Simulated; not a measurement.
# Run report: Rb$_{2}$Te, band-structure calculation (part 1 of 2)

The run: band-structure calculation of Rb$_{2}$Te (3 atoms in the cell). Method and program: DFT, HSE06 with spin-orbit coupling, plane waves, PAW (unnamed code).

The structure was built on a prototype by a generator. The geometry comes from this level: r2SCAN.

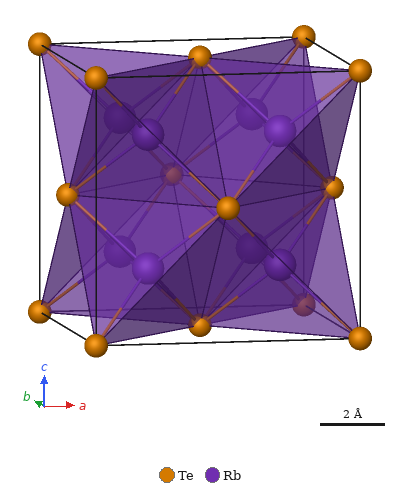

Fig. 1: The input geometry (polyhedral view of the cell 4 times as large as that of the calculation, set on its symmetry axes, seen slightly off an axis; polyhedra are completed across the faces of the cell).

**The input**
```yaml
crystal:
  lattice:
    - [0.0, 4.2761695857, 4.2761695857]
    - [4.2761695857, 0.0, 4.2761695857]
    - [4.2761695857, 4.2761695857, 0.0]
  atoms:
    - { symbol: Te, position: [0.0, 0.0, 0.0] }
    - { symbol: Rb, position: [0.25, 0.25, 0.25] }
    - { symbol: Rb, position: [0.75, 0.75, 0.75] }
kpoints:
  mp_grid: { grid: [4, 4, 4] }
  band_path:
    path:
      - [0.0, 0.0, 0.0]
      - [0.5, 0.0, 0.5]
      - [0.625, 0.25, 0.625]
      - [0.375, 0.375, 0.75]
      - [0.5, 0.5, 0.5]
      - [0.5, 0.25, 0.75]
      - [0.0, 0.5, 0.5]
    npoints: 1
hamiltonian:
  xc: hse06
scf:
  occupations: { method: fixed }
  n_extra_bands: 8
magnetization:
  noncollinear: true
  spin_orbit: true
output:
  eigenvalues: true
  write_density: true
  write_potential: true
  elf: true
  volumetric_format: npy
```

Machine: 2 threads of Arm Neoverse V1, 112 GiB of memory available, shared host.

Launched with:
```bash
dft run input.yaml --threads 2 --pin off --max-ram 2211MiB --backend cpu --events-out ev --progress --plain --runs-dir out
```

**What the program printed**
```
scf.n_extra_bands = 8 over 34 filled bands (N_el = 34.0): the run solves 42 bands
Engine: dft, aarch64-unknown-linux-gnu
Pseudopotentials: kind: paw_fr
Pseudopotential: Te, paw_fr, valence charge 16, recommended cutoff 420 eV (normal), Te.paw#standard-fr
Pseudopotential: Rb, paw_fr, valence charge 9, recommended cutoff 420 eV (normal), Rb.paw#standard-fr
Functional definition: HSE06
  parameter a = 0.25
  parameter omega = 0.11/bohr
  exchange = pbe_x - a*pbe_x_sr(omega) + a*exact_x_sr(omega)
  correlation = pbe_c
davidson cushion auto → on  (no smearing: the cushion is to keep the highest requested band from converging to the state above it; pin scf.eigensolver.cushion to override)
non-collinear run that drives no moment, with spin-orbit: no starting moment large enough to seed its density (crystal.atoms[].spin), no starting occupations that ask for one, no magnetisation constraint and no magnetic field, so the semilocal B_xc is pinned to zero
Crystal: 3 atoms, lattice volume = 156.385 Å³
Basis set: ecut = 420 eV, 3119 PW (Γ)
Bands: 42, of which v1, the nominal top of the filled ones, is band 34 counted from 1 (33 counted from 0)
Symmetry: 48 space group operations + 48 with time reversal
Magnetic group: BNS 225.117 (UNI 1619), of the structure as read, at distance tolerance 5.4e-5 Å
k-points: 8 of 64
Projection manifold: j_resolved (fully-relativistic pseudo-atomic orbitals)
Non-local potential: Te, projectors of the file, l = 0: 2, l = 1: 4, l = 2: 4, l = 3: 4
Non-local potential: Rb, projectors of the file, l = 0: 3, l = 1: 4, l = 2: 4
PAW form: soft (Blöchl's): semilocal exchange-correlation on the pseudo side does not see the compensation charge
PAW frozen core: Te, regenerated for the run's functional, and the local potential with it (the file was generated under x = pbe(κ = 0.804, μ = 0.2195149727645171), c = pbe(β = 0.06672455060314922))
PAW frozen core: Rb, regenerated for the run's functional, and the local potential with it (the file was generated under x = pbe(κ = 0.804, μ = 0.2195149727645171), c = pbe(β = 0.06672455060314922))
PAW one-centre angular grid: Te, 590 points (default); XC on 96 Gauss nodes
PAW one-centre angular grid: Rb, 110 points (default); XC on 64 Gauss nodes
Initial density: superposition of atomic densities (chi_scale 0.1, normalization cell, long waves kept (reshape's long-wave potential 0.00 eV rms))
Initial wavefunctions: pseudopotential atomic-orbital guess
Functional: x = pbe(κ = 0.804, μ = 0.2195149727645171), c = pbe(β = 0.06672455060314922), warm-up for x = pbe(κ = 0.804, μ = 0.2195149727645171) + 0.25 (exact − pbe) at short range (hse, ω = 0.20786987370883472 Å⁻¹), c = pbe(β = 0.06672455060314922); HSE06 as pw.x's `hse` composes it (authors' and Libxc's form: `xc: wpbeh`)
SCF iter   1: F=—  HF=-13521.942211 eV  |F-HF|=—  |Δ(HF+E_count)|=         —  Δρ=2.46e-2  dr2=1.63e0  dr2_m=0.00e0 (ungated)  ethr=1.00e-1  |M|=0.00e0 ∫|m|=0.00e0 μB  |m|>n=0.0e0 m-floor=0.0e0 τ_xc=0.0e0  β_m=0.30  ⟨swp⟩=8.4  Hψ=1238  notcnv=0
preconditioner: auto → none  [insulator: Δε(μ)=1.147 eV  Ē_g=11.879 eV  n_scr=26 (ndim 8)  ℏωp=13.3 eV  f_vac=0.027]
SCF iter   2: F=—  HF=-13521.482685 eV  |F-HF|=—  |Δ(HF+E_count)|=   4.60e-1  Δρ=1.23e-2  dr2=3.44e-1  dr2_m=0.00e0 (ungated)  ethr=4.79e-3  |M|=0.00e0 ∫|m|=0.00e0 μB  |m|>n=0.0e0 m-floor=0.0e0 τ_xc=0.0e0  β_m=0.39  ⟨swp⟩=6.1  Hψ=951  notcnv=0  defer=3
SCF iter   3: F=—  HF=-13521.411709 eV  |F-HF|=—  |Δ(HF+E_count)|=   7.10e-2  Δρ=4.59e-3  dr2=4.98e-2  dr2_m=0.00e0 (ungated)  ethr=1.01e-3  |M|=0.00e0 ∫|m|=0.00e0 μB  |m|>n=0.0e0 m-floor=0.0e0 τ_xc=0.0e0  β_m=0.53  ⟨swp⟩=3.9  Hψ=792  notcnv=0  defer=3
iter 4 solved again at ethr=8.15e-6 eV; its pass at ethr=1.46e-4 eV (dr2=2.77e-3 eV) is discarded
SCF iter   4: F=—  HF=-13521.422675 eV  |F-HF|=—  |Δ(HF+E_count)|=   1.10e-2  Δρ=9.91e-4  dr2=3.00e-3  dr2_m=0.00e0 (ungated)  ethr=8.15e-6  |M|=0.00e0 ∫|m|=0.00e0 μB  |m|>n=0.0e0 m-floor=0.0e0 τ_xc=0.0e0  β_m=0.59  ⟨swp⟩=5.5  Hψ=1871  notcnv=0  defer=3
SCF iter   5: F=-13521.423976 eV  HF=-13521.423900 eV  |F-HF|=7.67e-5  |Δ(HF+E_count)|=   1.23e-3  Δρ=1.75e-4  dr2=5.15e-5  dr2_m=0.00e0 (ungated)  ethr=8.15e-6  |M|=0.00e0 ∫|m|=0.00e0 μB  |m|>n=0.0e0 m-floor=0.0e0 τ_xc=0.0e0  ⟨swp⟩=5.0  Hψ=935  notcnv=0  defer=1
SCF 1 stopped early in 5 iterations: F = -13521.423976 eV  dr2 = 5.15e-5
  greatest PAW one-centre occupation: 0.997 electrons in one spin orbital (limit 2), on the Te atom at site 0 (counted from 0), in its partial waves of l = 2
Projection manifold: j_resolved (fully-relativistic pseudo-atomic orbitals)
Initial density: handed on by an earlier stage of this run
Initial wavefunctions: those handed on with the density
Functional: x = pbe(κ = 0.804, μ = 0.2195149727645171) + 0.25 (exact − pbe) at short range (hse, ω = 0.20786987370883472 Å⁻¹), c = pbe(β = 0.06672455060314922); HSE06 as pw.x's `hse` composes it (authors' and Libxc's form: `xc: wpbeh`)
Exchange kernel: α = 0.2500, screened, ω = 0.2079 Å⁻¹, Wigner–Seitz truncation, v(0) = 1046.6665 eV·Å³, q-mesh 4×4×4, nearest image of the exchange supercell L = 24.19 Å, pair-density grid 24×24×24, without the augmentation charges, whose exchange is taken in its separable form by FFT convolution over the k-point mesh (sized by the pseudopotential files, 36×36×36 at the most), smooth part of the exact exchange by density-matrix convolution
Frozen-core exchange: fock
SCF iter   1: F=—  HF=-13523.559417 eV  |F-HF|=—  |Δ(HF+E_count)|=         —  Δρ=1.67e-3  dr2=7.65e-3  dr2_m=0.00e0 (ungated)  ethr=1.51e-6  |M|=0.00e0 ∫|m|=0.00e0 μB  |m|>n=0.0e0 m-floor=0.0e0 τ_xc=0.0e0  β_m=0.30  ⟨swp⟩=8.9  Hψ=1802  notcnv=0
preconditioner: auto → none  [insulator: Δε(μ)=2.447 eV  Ē_g=13.032 eV  n_scr=26 (ndim 8)  ℏωp=13.3 eV  f_vac=0.184]
SCF iter   2: F=—  HF=-13523.558075 eV  |F-HF|=—  |Δ(HF+E_count)|=   1.34e-3  Δρ=8.20e-4  dr2=8.78e-4  dr2_m=0.00e0 (ungated)  ethr=1.51e-6  |M|=0.00e0 ∫|m|=0.00e0 μB  |m|>n=0.0e0 m-floor=0.0e0 τ_xc=0.0e0  β_m=0.57  ⟨swp⟩=5.0  Hψ=1144  notcnv=0
SCF iter   3: F=—  HF=-13523.561681 eV  |F-HF|=—  |Δ(HF+E_count)|=   3.61e-3  Δρ=2.30e-4  dr2=6.88e-5  dr2_m=0.00e0 (ungated)  ethr=1.48e-6  |M|=0.00e0 ∫|m|=0.00e0 μB  |m|>n=0.0e0 m-floor=0.0e0 τ_xc=0.0e0  β_m=0.57  ⟨swp⟩=4.2  Hψ=1111  notcnv=0
SCF iter   4: F=—  HF=-13523.561670 eV  |F-HF|=—  |Δ(HF+E_count)|=   1.15e-5  Δρ=1.04e-4  dr2=2.21e-5  dr2_m=0.00e0 (ungated)  ethr=1.61e-7  |M|=0.00e0 ∫|m|=0.00e0 μB  |m|>n=0.0e0 m-floor=0.0e0 τ_xc=0.0e0  β_m=0.59  ⟨swp⟩=3.0  Hψ=856  notcnv=0
SCF iter   5: F=-13523.561710 eV  HF=-13523.561712 eV  |F-HF|=1.58e-6  |Δ(HF+E_count)|=   4.16e-5  Δρ=3.99e-5  dr2=2.82e-6  dr2_m=0.00e0 (ungated)  ethr=5.15e-8  |M|=0.00e0 ∫|m|=0.00e0 μB  |m|>n=0.0e0 m-floor=0.0e0 τ_xc=0.0e0  ⟨swp⟩=4.6  Hψ=1049  notcnv=0
SCF 2 stopped early in 5 iterations: F = -13523.561710 eV  dr2 = 2.82e-6
hybrid outer 1: dexx = +4.150e-3 eV, tail = 5.28e-5 eV
Projection manifold: j_resolved (fully-relativistic pseudo-atomic orbitals)
Exchange kernel: α = 0.2500, screened, ω = 0.2079 Å⁻¹, Wigner–Seitz truncation, v(0) = 1046.6665 eV·Å³, q-mesh 4×4×4, nearest image of the exchange supercell L = 24.19 Å, pair-density grid 24×24×24, without the augmentation charges, whose exchange is taken in its separable form by FFT convolution over the k-point mesh (sized by the pseudopotential files, 36×36×36 at the most), smooth part of the exact exchange by density-matrix convolution
Frozen-core exchange: fock
SCF iter   1: F=—  HF=-13523.561764 eV  |F-HF|=—  |Δ(HF+E_count)|=         —  Δρ=1.75e-5  dr2=5.77e-7  dr2_m=0.00e0 (ungated)  ethr=7.77e-7  |M|=0.00e0 ∫|m|=0.00e0 μB  |m|>n=0.0e0 m-floor=0.0e0 τ_xc=0.0e0  β_m=0.30  ⟨swp⟩=2.2  Hψ=748  notcnv=0
preconditioner: auto → none  [insulator: Δε(μ)=2.456 eV  Ē_g=13.049 eV  n_scr=26 (ndim 8)  ℏωp=13.3 eV  f_vac=0.195]
SCF iter   2: F=—  HF=-13523.561765 eV  |F-HF|=—  |Δ(HF+E_count)|=   6.34e-7  Δρ=1.33e-5  dr2=3.83e-7  dr2_m=0.00e0 (ungated)  ethr=1.50e-9  |M|=0.00e0 ∫|m|=0.00e0 μB  |m|>n=0.0e0 m-floor=0.0e0 τ_xc=0.0e0  β_m=0.30  ⟨swp⟩=5.0  Hψ=1220  notcnv=0
SCF iter   3: F=-13523.561765 eV  HF=-13523.561765 eV  |F-HF|=4.71e-8  |Δ(HF+E_count)|=   4.37e-8  Δρ=9.35e-6  dr2=4.96e-8  dr2_m=0.00e0 (ungated)  ethr=1.05e-9  |M|=0.00e0 ∫|m|=0.00e0 μB  |m|>n=0.0e0 m-floor=0.0e0 τ_xc=0.0e0  ⟨swp⟩=4.0  Hψ=889  notcnv=0
SCF 3 converged in 3 iterations: F = -13523.561765 eV  dr2 = 4.96e-8
```

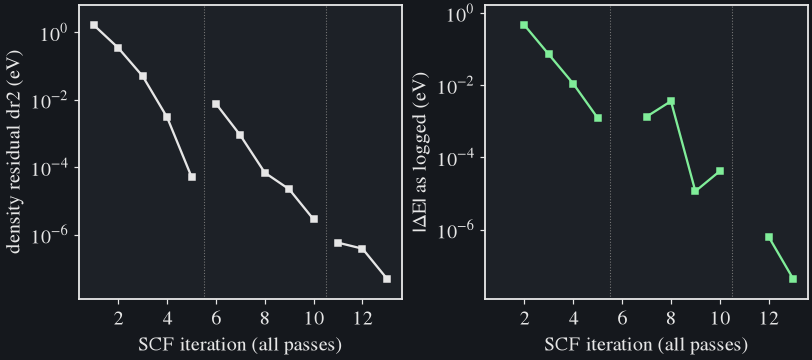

Fig. 2: Convergence of the self-consistent field: density residual dr2 and size of the energy change against the SCF iteration. The run starts with a semilocal functional; after that each stretch between dotted lines is one SCF of the hybrid functional between two exact rebuilds of the exchange operator by the outer loop. Early passes are stopped at a loose threshold. The passes take 5, 5 and 3 iterations.

```
hybrid outer 2: dexx = +3.567e-7 eV, tail = 2.02e-7 eV, Δε = 3.81e-3 eV (about 5.23e-4 eV left of the loop's levels)
NSCF: frozen V_eff on 7 k-points
hybrid SCF converged: 2 outer / 8 inner (+5 warm-up), last move |dexx| = 3.57e-7 eV, tail = 2.02e-7 eV
Magnetization: |M| = 0.0000 μB,  M = (+0.0000, +0.0000, +0.0000) μB
Absolute magnetization: 0.0000 μB (∫|m|)
  site 0: m = (+0.0000, +0.0000, +0.0000) μB, |m| = 0.0000 μB  (R = 1.53 Å)
  site 1: m = (+0.0000, +0.0000, +0.0000) μB, |m| = 0.0000 μB  (R = 1.53 Å)
  site 2: m = (+0.0000, +0.0000, +0.0000) μB, |m| = 0.0000 μB  (R = 1.53 Å)
Free energy (F): -13523.561765 eV
Frozen-core exchange: fock
Harris-Foulkes:  -13523.561765 eV  (|F-HF|=4.71e-8)
Internal energy: -13523.561765 eV  (E = F + TS)
E sigma→0 (E₀):  -13523.561765 eV
Fermi energy:    2.477051 eV
--- Per-component energies (eV) ---
  E_band       = -556.964323
  E_kinetic    = 566.722115
  E_local      = -3101.057791  (includes V_loc(G=0)·N_el)
  E_nonlocal   = 34.526119
  E_hartree    = 1419.805711
  E_xc         = -310.922184
  E_vxc        = -303.667836  (∫ρ·V_xc dr)
  E_exx        = -84.994283  (= α·E_x^exact, valence–valence)
  E_paw        = -9895.862082  (= ΣΔE_a)
  E_vpaw       = -423.112723  (= ΣTr[D̂ρ^β])
  E_aug_tail   = -0.000204  (compensation charges beyond the density's cutoff)
  E_ewald      = -2150.873689
  E_core_change = -0.905478  (= ΣΔE_core)
  E_smearing   = -0.000000  (= −TS)
  E_closure    = -0.000000  (closes the sum)
  Σ components = -13523.561765   (vs F -13523.561765, Δ=-1.82e-12)
--- Band table (eV; the first three rows and the last of 8) ---
  k-point 0: bands = ["-34.9669", "-34.9669", "-34.9669", "-34.9669", "-33.4727", "-33.4727", "-33.4706", "-33.4706", "-33.4706", "-33.4706", "-26.1964", "-26.1964", "-26.1566", "-26.1566", "-9.8201", "-9.8201", "-9.6598", "-9.6598", "-8.9336", "-8.9336", "-8.9336", "-8.9336", "-8.7457", "-8.7457", "-8.7457", "-8.7457", "-6.9990", "-6.9990", "1.6097", "1.6097", "2.2929", "2.2929", "2.2929", "2.2929", "4.9327", "4.9327", "7.5504", "7.5504", "7.5504", "7.5504", "9.4361", "9.4361"]
  k-point 1: bands = ["-34.9669", "-34.9669", "-34.9669", "-34.9669", "-33.4727", "-33.4727", "-33.4706", "-33.4706", "-33.4706", "-33.4706", "-26.1903", "-26.1903", "-26.1622", "-26.1622", "-9.8045", "-9.8045", "-9.6987", "-9.6987", "-8.9270", "-8.9270", "-8.9100", "-8.9100", "-8.8186", "-8.8186", "-8.7766", "-8.7766", "-6.8799", "-6.8799", "1.5514", "1.5514", "2.1425", "2.1425", "2.3597", "2.3597", "5.8744", "5.8744", "7.6226", "7.6226", "7.6388", "7.6388", "8.4590", "8.4590"]
  k-point 2: bands = ["-34.9669", "-34.9669", "-34.9668", "-34.9668", "-33.4727", "-33.4727", "-33.4706", "-33.4706", "-33.4706", "-33.4706", "-26.1761", "-26.1761", "-26.1760", "-26.1760", "-9.7734", "-9.7734", "-9.7530", "-9.7530", "-8.9407", "-8.9407", "-8.8604", "-8.8604", "-8.8545", "-8.8545", "-8.8395", "-8.8395", "-6.7734", "-6.7734", "1.4949", "1.4949", "2.1126", "2.1126", "2.4281", "2.4281", "6.8906", "6.8906", "7.1788", "7.1788", "7.7905", "7.7905", "7.8263", "7.8263"]
  k-point 7: bands = ["-34.9669", "-34.9669", "-34.9669", "-34.9669", "-33.4727", "-33.4727", "-33.4706", "-33.4706", "-33.4706", "-33.4706", "-26.1759", "-26.1759", "-26.1759", "-26.1759", "-9.8091", "-9.8091", "-9.7661", "-9.7661", "-9.0146", "-9.0146", "-8.9371", "-8.9371", "-8.7629", "-8.7629", "-8.7599", "-8.7599", "-6.7214", "-6.7214", "1.5340", "1.5340", "2.0656", "2.0656", "2.3712", "2.3712", "6.1835", "6.1835", "7.6831", "7.6831", "7.7679", "7.7679", "8.5273", "8.5273"]
```

Run time: the unnamed-code run behind this (3 atoms in its input) took 12 min on 2 threads of Arm Neoverse V1. The machine was shared, so the time is rough. The unnamed code was a development build.
